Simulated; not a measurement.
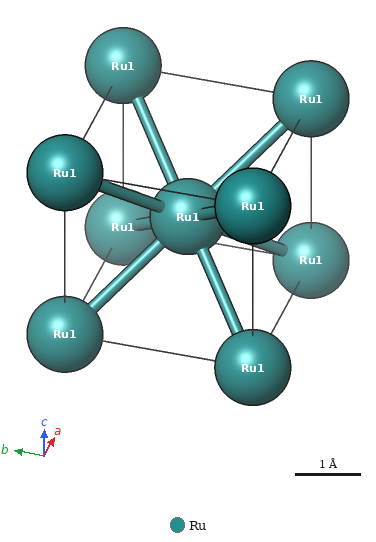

**Figure 1.** The structure as given in the input (ball-and-stick view of the cell 2 times as large as that of the calculation, set on its symmetry axes, seen at an oblique angle; atoms are numbered from 1 in the order of the input). Near neighbours in the crystal (not all of them lie inside the picture): Ru has 8 Ru at 2.64 Å.

Ru: geometry relaxation

Ru (Im-3m, 1 atom in the cell), computed with DFT, PBE, all-electron LAPW, non-relativistic, no spin polarisation.

It belongs to a series of runs on one base structure; here: bcc relaxed, LAPW. Figures and captions count atoms from 1; the log counts them from 0 in places.

### The program's output
```
The last accepted step is kept in [file] (removed where the run ends without a failure and the disk answers)
Ru: projections on atomic orbitals take those of the free atom 1s2 2s2 2p6 3s2 3p6 3d10 4s2 4p6 4d7 5s1, of charge +0.00 (hamiltonian.pseudopotentials.projection_atoms)
LAPW: plane waves up to 9.219 Å⁻¹, error target 5.0e-4 eV per atom; Ru in spheres of 1.283 Å, 32 of its electrons in bands, Dirac shells [] (how accurate: hamiltonian.pseudopotentials.lapw.basis_error, Limitations)
Engine: dft, aarch64-unknown-linux-gnu
Pseudopotentials: kind: all_electron
Pseudopotential: Ru, LAPW, valence charge 32, lapw/all_electron/none/Ru, Schrödinger's equation, point nucleus
Functional definition: PBE
  parameter kappa = 0.804
  parameter beta = 0.06672455060314922
  exchange = pbe_x(kappa = kappa, mu = beta*pi^2/3)
  correlation = pbe_c(beta = beta)
Crystal: 1 atoms, lattice volume = 14.234 Å³
Basis set: ecut = 323.7782329411007 eV, 201 PW (Γ), exchange–correlation at level 2
Bands: 20, of which v1, the nominal top of the filled ones, is band 16 counted from 1 (15 counted from 0)
Symmetry: 48 space group operations
Space group: Im-3m (ITA 229), of the structure as read, at distance tolerance 2.4e-5 Å
k-points: 220 of 6859
Non-local potential: Ru, projectors of the file, none
Initial density: superposition of atomic densities (chi_scale 0.1, normalization cell)
Initial wavefunctions: plane waves of lowest kinetic energy (no species holds an atomic orbital)
Functional: x = pbe(κ = 0.804, μ = 0.2195149727645171), c = pbe(β = 0.06672455060314922)
iter 1 solved again at ethr=7.50e-4 eV; its pass at ethr=1.00e-1 eV (dr2=2.40e-1 eV) is discarded
SCF iter   1: F=—  HF=-120913.278049 eV  |F-HF|=—  |Δ(HF+E_count)|=         —  Δρ=5.31e-2  dr2=2.41e-1  ethr=7.50e-4  ⟨swp⟩=2.5  Hψ=26878  notcnv=0
preconditioner: auto → Kerker (q_TF=auto, 3.123 Å⁻¹)  [metal: Δε(μ)=0.013 eV  Ē_g=10.944 eV  σ=0.050 eV  W_gap=0.07  n_scr=12 (ndim 8)  ℏωp=27.8 eV  f_vac=0.000  D(μ)=1.92/eV (n_scr^D=18)]
iter 2 solved again at ethr=6.19e-5 eV; its pass at ethr=7.50e-4 eV (dr2=1.98e-2 eV) is discarded
SCF iter   2: F=—  HF=-120912.820719 eV  |F-HF|=—  |Δ(HF+E_count)|=   4.57e-1  Δρ=1.32e-2  dr2=1.98e-2  ethr=6.19e-5  ⟨swp⟩=2.0  Hψ=22460  notcnv=0
SCF iter   3: F=—  HF=-120912.807797 eV  |F-HF|=—  |Δ(HF+E_count)|=   1.29e-2  Δρ=1.30e-2  dr2=1.95e-2  ethr=6.19e-5  ⟨swp⟩=2.0  Hψ=12808  notcnv=0
SCF iter   4: F=—  HF=-120912.806559 eV  |F-HF|=—  |Δ(HF+E_count)|=   1.24e-3  Δρ=5.86e-3  dr2=4.68e-3  ethr=6.09e-5  ⟨swp⟩=2.0  Hψ=11321  notcnv=0
SCF iter   5: F=—  HF=-120912.806556 eV  |F-HF|=—  |Δ(HF+E_count)|=   2.41e-6  Δρ=1.32e-3  dr2=2.62e-4  ethr=1.46e-5  ⟨swp⟩=2.0  Hψ=12679  notcnv=0
SCF iter   6: F=—  HF=-120912.806562 eV  |F-HF|=—  |Δ(HF+E_count)|=   6.00e-6  Δρ=2.55e-4  dr2=6.88e-6  ethr=8.20e-7  ⟨swp⟩=2.0  Hψ=12680  notcnv=0
SCF iter   7: F=-120912.806562 eV  HF=-120912.806562 eV  |F-HF|=2.87e-8  |Δ(HF+E_count)|=   4.59e-7  Δρ=2.43e-5  dr2=3.49e-8  ethr=2.15e-8  ⟨swp⟩=2.0  Hψ=12680  notcnv=0
SCF 1 converged in 7 iterations: F = -120912.806562 eV  dr2 = 3.49e-8
relax step   1: F+E_penalty+E_count = -120912.80656201 eV  Δ(F+E_penalty+E_count) = +0.000e0 eV  max|allowed force component| = 0.000e0 eV/Å  Δτ_max = 0.0000 Å  P = +7.506 GPa  Ω = 14.234 Å³  (7 SCF iters, accepted)
Crystal: 1 atoms, lattice volume = 15.048 Å³
Basis set: ecut = 312.00533002629965 eV, 201 PW (Γ), exchange–correlation at level 2
Initial density: handed on by an earlier stage of this run
Initial wavefunctions: those handed on with the density
iter 1 solved again at ethr=1.70e-8 eV; its pass at ethr=1.00e-1 eV (dr2=5.44e-6 eV) is discarded
SCF iter   1: F=—  HF=-120912.807894 eV  |F-HF|=—  |Δ(HF+E_count)|=         —  Δρ=3.00e-4  dr2=5.42e-6  ethr=1.70e-8  ⟨swp⟩=5.9  Hψ=26662  notcnv=0
preconditioner: auto → Kerker (q_TF=auto, 3.094 Å⁻¹)  [metal: Δε(μ)=0.002 eV  Ē_g=10.480 eV  σ=0.050 eV  W_gap=0.01  n_scr=12 (ndim 8)  ℏωp=27.1 eV  f_vac=0.000  D(μ)=2.38/eV (n_scr^D=42)]
SCF iter   2: F=—  HF=-120912.807602 eV  |F-HF|=—  |Δ(HF+E_count)|=   2.92e-4  Δρ=5.82e-4  dr2=3.31e-5  ethr=1.69e-8  ⟨swp⟩=3.0  Hψ=13711  notcnv=0
SCF iter   3: F=—  HF=-120912.807577 eV  |F-HF|=—  |Δ(HF+E_count)|=   2.46e-5  Δρ=3.22e-4  dr2=1.14e-5  ethr=1.69e-8  ⟨swp⟩=2.0  Hψ=12686  notcnv=0
SCF iter   4: F=—  HF=-120912.807582 eV  |F-HF|=—  |Δ(HF+E_count)|=   4.32e-6  Δρ=9.90e-5  dr2=1.53e-6  ethr=1.69e-8  ⟨swp⟩=2.0  Hψ=12686  notcnv=0
SCF iter   5: F=—  HF=-120912.807582 eV  |F-HF|=—  |Δ(HF+E_count)|=   2.82e-7  Δρ=3.29e-5  dr2=1.65e-7  ethr=4.78e-9  ⟨swp⟩=2.0  Hψ=12686  notcnv=0
iter 6 solved again at ethr=1.42e-11 eV; its pass at ethr=5.17e-10 eV (dr2=4.53e-9 eV) is discarded
SCF iter   6: F=-120912.807582 eV  HF=-120912.807582 eV  |F-HF|=3.91e-9  |Δ(HF+E_count)|=   2.66e-9  Δρ=6.40e-6  dr2=4.53e-9  ethr=1.42e-11  ⟨swp⟩=2.0  Hψ=21632  notcnv=0
SCF 2 converged in 6 iterations: F = -120912.807582 eV  dr2 = 4.53e-9
relax step   2: F+E_penalty+E_count = -120912.80758195 eV  Δ(F+E_penalty+E_count) = -1.020e-3 eV  max|allowed force component| = 0.000e0 eV/Å  Δτ_max = 0.0000 Å  P = -6.346 GPa  Ω = 15.048 Å³  (6 SCF iters, accepted)
Crystal: 1 atoms, lattice volume = 14.664 Å³
Basis set: ecut = 317.4256870193644 eV, 201 PW (Γ), exchange–correlation at level 2
iter 1 solved again at ethr=1.69e-9 eV; its pass at ethr=1.00e-1 eV (dr2=5.41e-7 eV) is discarded
SCF iter   1: F=—  HF=-120912.815874 eV  |F-HF|=—  |Δ(HF+E_count)|=         —  Δρ=1.10e-4  dr2=5.55e-7  ethr=1.69e-9  ⟨swp⟩=6.0  Hψ=27081  notcnv=0
preconditioner: auto → Kerker (q_TF=auto, 3.107 Å⁻¹)  [metal: Δε(μ)=0.002 eV  Ē_g=10.732 eV  σ=0.050 eV  W_gap=0.01  n_scr=12 (ndim 8)  ℏωp=27.4 eV  f_vac=0.000  D(μ)=2.29/eV (n_scr^D=42)]
SCF iter   2: F=—  HF=-120912.815819 eV  |F-HF|=—  |Δ(HF+E_count)|=   5.46e-5  Δρ=2.79e-4  dr2=7.40e-6  ethr=1.69e-9  ⟨swp⟩=3.0  Hψ=13839  notcnv=0
SCF iter   3: F=—  HF=-120912.815815 eV  |F-HF|=—  |Δ(HF+E_count)|=   4.11e-6  Δρ=1.61e-4  dr2=2.78e-6  ethr=1.69e-9  ⟨swp⟩=2.3  Hψ=12765  notcnv=0
SCF iter   4: F=—  HF=-120912.815816 eV  |F-HF|=—  |Δ(HF+E_count)|=   8.53e-7  Δρ=4.74e-5  dr2=3.40e-7  ethr=1.69e-9  ⟨swp⟩=2.0  Hψ=12682  notcnv=0
SCF iter   5: F=-120912.815816 eV  HF=-120912.815816 eV  |F-HF|=1.14e-8  |Δ(HF+E_count)|=   7.42e-8  Δρ=1.56e-5  dr2=3.59e-8  ethr=1.06e-9  ⟨swp⟩=2.0  Hψ=12682  notcnv=0
SCF 3 converged in 5 iterations: F = -120912.815816 eV  dr2 = 3.59e-8
relax step   3: F+E_penalty+E_count = -120912.81581607 eV  Δ(F+E_penalty+E_count) = -8.234e-3 eV  max|allowed force component| = 0.000e0 eV/Å  Δτ_max = 0.0000 Å  P = -0.374 GPa  Ω = 14.664 Å³  (5 SCF iters, accepted)
Crystal: 1 atoms, lattice volume = 14.641 Å³
Basis set: ecut = 317.749422225892 eV, 201 PW (Γ), exchange–correlation at level 2
iter 1 solved again at ethr=4.85e-10 eV; its pass at ethr=1.00e-1 eV (dr2=1.55e-7 eV) is discarded
SCF iter   1: F=—  HF=-120912.815842 eV  |F-HF|=—  |Δ(HF+E_count)|=         —  Δρ=1.00e-5  dr2=5.83e-9  ethr=4.85e-10  ⟨swp⟩=5.6  Hψ=23829  notcnv=0
preconditioner: auto → Kerker (q_TF=auto, 3.108 Å⁻¹)  [metal: Δε(μ)=0.003 eV  Ē_g=10.746 eV  σ=0.050 eV  W_gap=0.01  n_scr=12 (ndim 8)  ℏωp=27.4 eV  f_vac=0.000  D(μ)=2.29/eV (n_scr^D=42)]
SCF iter   2: F=-120912.815842 eV  HF=-120912.815842 eV  |F-HF|=6.75e-8  |Δ(HF+E_count)|=   2.80e-7  Δρ=2.30e-5  dr2=5.38e-8  ethr=1.82e-11  ⟨swp⟩=3.0  Hψ=13702  notcnv=0
SCF 4 converged in 2 iterations: F = -120912.815842 eV  dr2 = 5.38e-8
relax step   4: F+E_penalty+E_count = -120912.81584189 eV  Δ(F+E_penalty+E_count) = -2.582e-5 eV  max|allowed force component| = 0.000e0 eV/Å  Δτ_max = 0.0000 Å  P = +0.006 GPa  Ω = 14.641 Å³  (2 SCF iters, accepted)
iter 1 solved again at ethr=1.82e-10 eV; its pass at ethr=1.00e-1 eV (dr2=5.82e-8 eV) is discarded
SCF iter   1: F=—  HF=-120912.815841 eV  |F-HF|=—  |Δ(HF+E_count)|=         —  Δρ=2.30e-5  dr2=5.45e-8  ethr=1.82e-10  ⟨swp⟩=6.4  Hψ=27561  notcnv=0
preconditioner: auto → Kerker (q_TF=auto, 3.108 Å⁻¹)  [metal: Δε(μ)=0.003 eV  Ē_g=10.746 eV  σ=0.050 eV  W_gap=0.01  n_scr=12 (ndim 8)  ℏωp=27.4 eV  f_vac=0.000  D(μ)=2.28/eV (n_scr^D=42)]
SCF iter   2: F=-120912.815841 eV  HF=-120912.815841 eV  |F-HF|=3.54e-9  |Δ(HF+E_count)|=   2.39e-8  Δρ=1.13e-5  dr2=1.55e-8  ethr=1.70e-10  ⟨swp⟩=2.0  Hψ=12681  notcnv=0
SCF 5 converged in 2 iterations: F = -120912.815841 eV  dr2 = 1.55e-8
relax step   5: F+E_penalty+E_count = -120912.81584146 eV  Δ(F+E_penalty+E_count) = +4.292e-7 eV  max|allowed force component| = 0.000e0 eV/Å  Δτ_max = 0.0000 Å  P = +0.005 GPa  Ω = 14.641 Å³  stress off target by 4.78e-3 GPa  SCF on the basis re-selected at this cell (its energy is not comparable with the rows above)  (2 SCF iters)
```

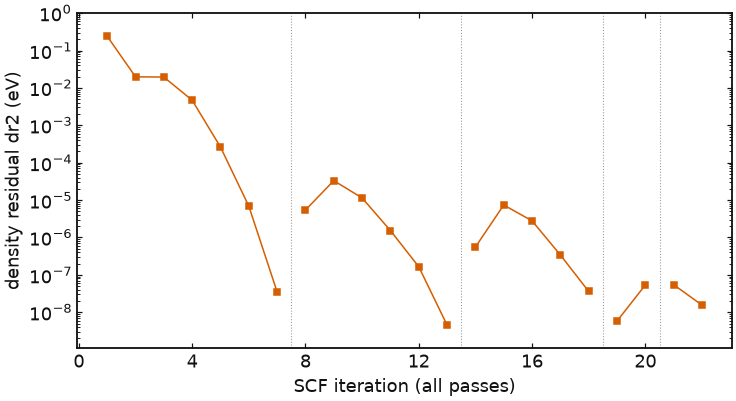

**Figure 2.** Convergence of the self-consistent field: density residual dr2 against the SCF iteration. The dotted lines part the SCF passes of the relaxation: geometry steps, rejected trials and re-solves on a re-selected basis. The 5 passes take 2 to 7 iterations each, 22 in all.

```
basis re-selected at this cell: Δ(F+E_penalty+E_count) = +4.292e-7 eV, ΔP = -0.001 GPa vs the last step (what re-selecting the basis moved, after the strain that the cell walked since its last selection, with what the two solves' SCF thresholds leave and, on support functions, any second-order correction that the steps lacked; it is no measure of the basis error at this ecutwfc). This SCF's stress stands 4.78e-3 GPa from its target on what of the cell is left free (relax.cell.stress_tol is 5.00e-2 GPa) and its largest allowed force component is 0.00e0 eV/Å (relax.f_tol is 5.00e-3 eV/Å): within both
SCF converged after 2 iterations
Free energy (F): -120912.815841 eV
Harris-Foulkes:  -120912.815841 eV  (|F-HF|=3.54e-9)
Internal energy: -120912.797242 eV  (E = F + TS)
E sigma→0 (E₀):  -120912.806542 eV
Entropy (-TS):   -0.018600 eV (-18.600 meV/atom)
Fermi energy:    23.561459 eV
--- Per-component energies (eV) ---
  E_band       = -5000.655741
  E_kinetic    = 120856.682309
  E_xc         = -3563.034924
  E_electrostatic = -238206.444626  (all electrons and nuclei)
  E_smearing   = -0.018600  (= −TS)
  E_closure    = 0.000000  (closes the sum)
  E_atoms      = -120904.746531  (free atoms, spherical and without spin; not in F)
  Σ components = -120912.815841   (vs F -120912.815841, Δ=0.00e0)
  Basis errors (estimates in eV, not in F): energy 1.4e-4 per atom: plane waves 1.2e-4 (6.3e-5 summed), levels above the bands 5.7e-104, relativity 0.0e0, radial functions 2.1e-5, core shells 2.0e-7; eigenvalues (radial functions only) 1.2e-6; not estimated: angular momenta, meshes, grids; target (lapw.basis_error) 5.0e-4; muffin-tin radii Ru 1.295 Å
--- Forces (eV/Å), atoms counted from 1 ---
  atom   1  Ru    -0.00000000     0.00000000    -0.00000000
  max |Σ_I F_I| component: 2.34e-31 eV/Å
--- Stress (GPa, compression-positive) ---
        0.004775       0.000000       0.000000
        0.000000       0.004775       0.000000
        0.000000       0.000000       0.004775
  P = ⅓ Tr σ = 0.0048 GPa (0.048 kbar)
--- Band table (eV; the first three rows and the last of 220) ---
  k-point 0: bands = ["-412.3336", "-412.3336", "-412.3336", "-249.8203", "-249.8203", "-249.8102", "-249.8102", "-249.8102", "-44.2049", "-17.3714", "-17.3714", "-17.3714", "16.8736", "20.9562", "20.9562", "20.9562", "23.4557", "23.4557", "40.6112", "40.6112"]
  k-point 1: bands = ["-412.3336", "-412.3336", "-412.3336", "-249.8203", "-249.8203", "-249.8102", "-249.8102", "-249.8102", "-44.1997", "-17.3974", "-17.3798", "-17.3714", "16.9863", "20.9051", "20.9549", "21.0536", "23.3886", "23.4589", "40.6701", "40.7146"]
  k-point 2: bands = ["-412.3336", "-412.3336", "-412.3336", "-249.8203", "-249.8203", "-249.8102", "-249.8102", "-249.8102", "-44.1848", "-17.4725", "-17.4042", "-17.3717", "17.3084", "20.7602", "20.9465", "21.3414", "23.2280", "23.4704", "40.7895", "40.9268"]
  k-point 219: bands = ["-412.3336", "-412.3336", "-412.3336", "-249.8203", "-249.8203", "-249.8102", "-249.8102", "-249.8102", "-43.8735", "-18.0259", "-18.0214", "-18.0214", "17.8245", "17.8415", "25.0754", "25.0754", "25.1409", "32.9340", "33.3144", "33.3144"]
--- Relaxed structure (4 steps of the walk, 4 accepted, 1 SCFs on fresh bases) ---
  F+E_penalty+E_count = -120912.81584146 eV   max|allowed force component| = 0.000e0 eV/Å   (the final SCF, on the basis selected at the relaxed cell)
  cell:  # Å, volume = 14.6415 Å³
    - [-1.541139074176374, 1.541139074176374, 1.541139074176374]
    - [1.541139074176374, -1.541139074176374, 1.541139074176374]
    - [1.541139074176374, 1.541139074176374, -1.541139074176374]
  atoms:
    - { symbol: Ru, position: [0.0, 0.0, 0.0] }
--- Löwdin populations: 1 site ---
  site symbol       q [e]
     0     Ru     43.9243
  spilling = 0.001720 (of n_electrons = 44.000000)
```

### File populations.tsv
```
# site	symbol	l	j	q
# orbitals = lowdin
# n_electrons = 44.000000
# spilling = 0.001720
# projection_atom_Ru: 1s2 2s2 2p6 3s2 3p6 3d10 4s2 4p6 4d7 5s1
0	Ru	0_1S	-	1.999997
0	Ru	0_2S	-	1.999845
0	Ru	0_3S	-	1.997450
0	Ru	0_4S	-	1.957833
0	Ru	0_5S	-	0.731474
0	Ru	1_2P	-	6.000000
0	Ru	1_3P	-	5.999949
0	Ru	1_4P	-	5.992663
0	Ru	2_3D	-	9.999990
0	Ru	2_4D	-	7.245113
```

### Trajectory as extended XYZ (Å, eV, eV/Å), 5 frames, from step=1 to step=5
```
1
Lattice="-1.5267 1.5267 1.5267 1.5267 -1.5267 1.5267 1.5267 1.5267 -1.5267" Properties=species:S:1:pos:R:3:forces:R:3 step=1 energy=-120912.80656 pressure_GPa=7.51
Ru    0.0000    0.0000    0.0000    0.0000   0.0000   0.0000
1
Lattice="-1.5553 1.5553 1.5553 1.5553 -1.5553 1.5553 1.5553 1.5553 -1.5553" Properties=species:S:1:pos:R:3:forces:R:3 step=2 energy=-120912.80758 pressure_GPa=-6.35
Ru    0.0000    0.0000    0.0000    0.0000   0.0000   0.0000
1
Lattice="-1.5419 1.5419 1.5419 1.5419 -1.5419 1.5419 1.5419 1.5419 -1.5419" Properties=species:S:1:pos:R:3:forces:R:3 step=3 energy=-120912.81582 pressure_GPa=-0.37
Ru    0.0000    0.0000    0.0000    0.0000   0.0000   0.0000
1
Lattice="-1.5411 1.5411 1.5411 1.5411 -1.5411 1.5411 1.5411 1.5411 -1.5411" Properties=species:S:1:pos:R:3:forces:R:3 step=4 energy=-120912.81584 pressure_GPa=0.01
Ru    0.0000    0.0000    0.0000    0.0000   0.0000   0.0000
1
Lattice="-1.5411 1.5411 1.5411 1.5411 -1.5411 1.5411 1.5411 1.5411 -1.5411" Properties=species:S:1:pos:R:3:forces:R:3 step=5 energy=-120912.81584 pressure_GPa=0.00
Ru    0.0000    0.0000    0.0000    0.0000   0.0000   0.0000
```

The run was set up as follows.

### Input
```yaml
crystal:
  lattice:
    - [-1.5267235061, 1.5267235061, 1.5267235061]
    - [1.5267235061, -1.5267235061, 1.5267235061]
    - [1.5267235061, 1.5267235061, -1.5267235061]
  atoms:
    - { symbol: Ru, position: [0.0, 0.0, 0.0] }
kpoints:
  mp_grid: { grid: [19, 19, 19] }
scf:
  occupations: { method: fermi_dirac, width: 0.05 }
hamiltonian:
  xc: pbe
  pseudopotentials:
    kind: all_electron
    lapw: { basis_error: 0.0005 }
    relativity: none
output:
  forces: true
  stress: true
  eigenvalues: true
  populations: true
relax:
  f_tol: 0.005
  max_steps: 25
  cell: {}
```

Command:
```bash
dft run input.yaml --threads 1 --pin off --max-ram 3072MiB --backend cpu --events-out ev --progress --plain --runs-dir out
```

### Key numbers

- outcome: converged
- space group (tolerance 0.01 Å): Im-3m (229)
- electrons in bands: 32
- free energy: −120912.8158 eV
- Fermi energy: 23.561 eV
- pressure: 0.00 GPa
- final volume: 14.64 Å³
- largest force (length of the vector) at the end: under 0.001 eV/Å
- final cell: a = 2.669 Å, b = 2.669 Å, c = 2.669 Å, α = 109.47°, β = 109.47°, γ = 109.47°
- hardware: 1 thread of Arm Neoverse V1, 24 GiB of memory available, shared host
- wall time: 86 s
- peak memory: 0.44 GiB
